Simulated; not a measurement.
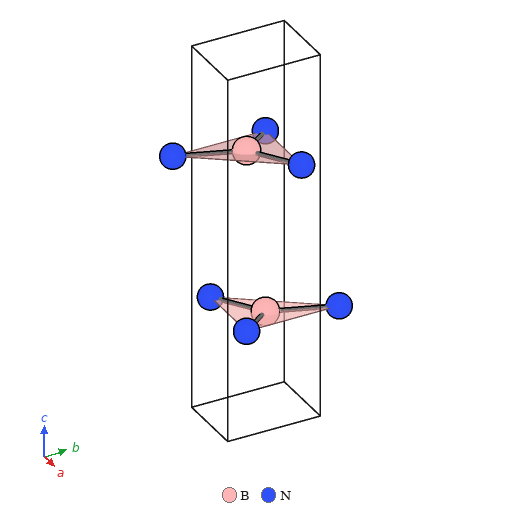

System: BN, space group P6_3/mmc (No. 194) (cell built by us, not taken from a database). The picture shows the conventional cell.

The given structure:
```
CELL_PARAMETERS angstrom
2.50428 0.00000 0.00000
-1.25214 2.16877 0.00000
0.00000 0.00000 7.07029
ATOMIC_POSITIONS crystal
B 0.33333 0.66667 0.25000
B 0.66667 0.33333 0.75000
N 0.66667 0.33333 0.25000
N 0.33333 0.66667 0.75000
```

Method: perturbation theory at the zone centre of a relaxed insulator, optical modes (intensities summed over a level), dielectric tensors and Born charges, a negative frequency is imaginary, spin-unpolarised plane waves. Level: PBEsol.

periodic directions 3; potentials PAW; wave cutoff 420 eV; k mesh 9×9×4.

Predict the infrared spectrum of the zone-centre phonons.

The strongest infrared line is at 1362.1 cm⁻¹, and no other reaches 6 % of it.

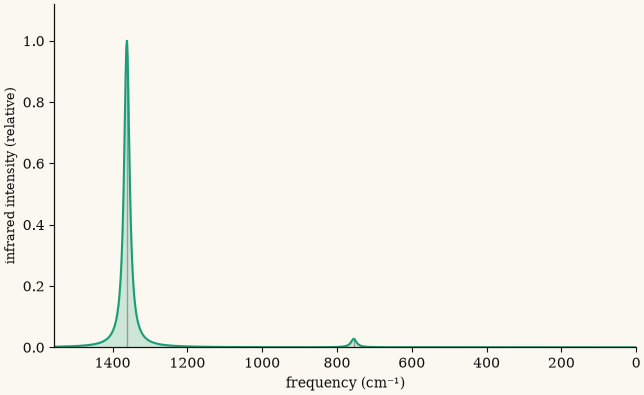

Lines are broadened by Lorentzians of 18 cm⁻¹ full width; the spectrum is scaled to its strongest line. These are zero-field (TO) frequencies; inactive modes don't show.

Time and hardware: the PBEsol phonon run behind this took 55 s of wall time on 2 threads of Intel Xeon at 2.5 GHz (Skylake/Cascade Lake), with a peak memory of 0.5 GiB. The command was `dft run input.yaml --threads 2 --pin off --max-ram 2211MiB --backend cpu --events-out ev --progress --plain --runs-dir out`. The host was shared, and the program was a development build.
